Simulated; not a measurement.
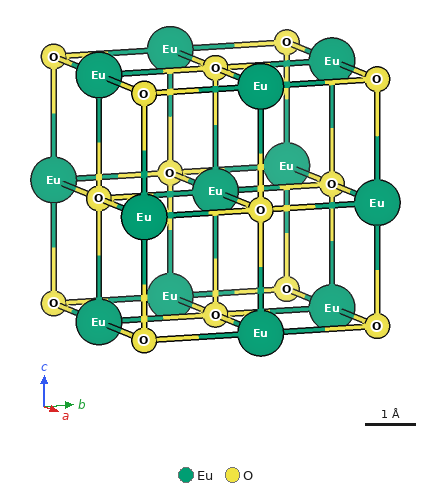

Fig. 1: The structure as given in the input (ball-and-stick view of the cell 4 times as large as that of the calculation, set on its symmetry axes, seen slightly off an axis). An atom can appear more than once, as a periodic image. Near neighbours in the periodic cell (some may lie outside the picture): Eu has 6 O at 2.53 Å; O has 6 Eu at 2.53 Å.

**Run report: EuO, single-point calculation**

System: EuO (2 atoms in the cell).
Method: DFT, PBE, plane waves, PAW.

The structure was built on a prototype by a generator; it need not be a known phase.

**The input**
```yaml
crystal:
  lattice:
    - [0.0, 2.5306326671, 2.5306326671]
    - [2.5306326671, 0.0, 2.5306326671]
    - [2.5306326671, 2.5306326671, 0.0]
  atoms:
    - { symbol: Eu, position: [0.5, 0.5, 0.5], spin: 7.29 }
    - { symbol: O, position: [0.0, 0.0, 0.0] }
basis:
  ecutwfc: 420
kpoints:
  mp_grid: { grid: [10, 10, 10] }
hamiltonian:
  xc: pbe
scf:
  occupations: { method: fixed }
  lower_state_search: "off"
  max_iter: 60
output:
  forces: true
  eigenvalues: true
  stress: true
magnetization:
  spin_polarized: true
```

Machine: 8 threads of Arm Neoverse V1, 24 GiB of memory available, shared host.

Command:
```bash
dft run input.yaml --threads 8 --pin off --max-ram 14336MiB --backend cpu --events-out ev --progress --plain --runs-dir out
```

**The program's output**
```
Error: inconsistent input (scf.occupations.method, magnetization): a σ = 0 step fill (method: fixed, or a smearing width below the step floor) cannot realise an odd electron count (23) without a locked total moment — the per-k integer fill puts the same N_el/2 bands in each spin channel; set magnetization.spin_polarized: true with magnetization.spin_locking.lock_magnetization: hard and an odd magnetization.initial_magnetization (the unpaired electron then fills one channel), or use a smearing method with a finite width, such as fermi_dirac
```

**What the run reported**

```tsv
quantity	value
outcome	refused by the program
space group (tolerance 0.01 Å)	Fm-3m (225)
```

**What went wrong**

This input holds a deliberate fault: fixed occupations whatever the gap (`scf.occupations`). Fixed occupations are valid only where a gap stays open. The program refused the input: “inconsistent input (scf.occupations.method, magnetization): a σ = 0 step fill (method: fixed, or a smearing width below the step floor) cannot realise an odd electron count (23) without a locked total moment — the per-k integer fill puts the same N_el/2 bands in each spin channel …”

Timing: the run behind this (2 atoms in its input) lasted 0.07 s of wall time on 8 threads of Arm Neoverse V1. The machine was shared, so the time is rough. The program was a development build.
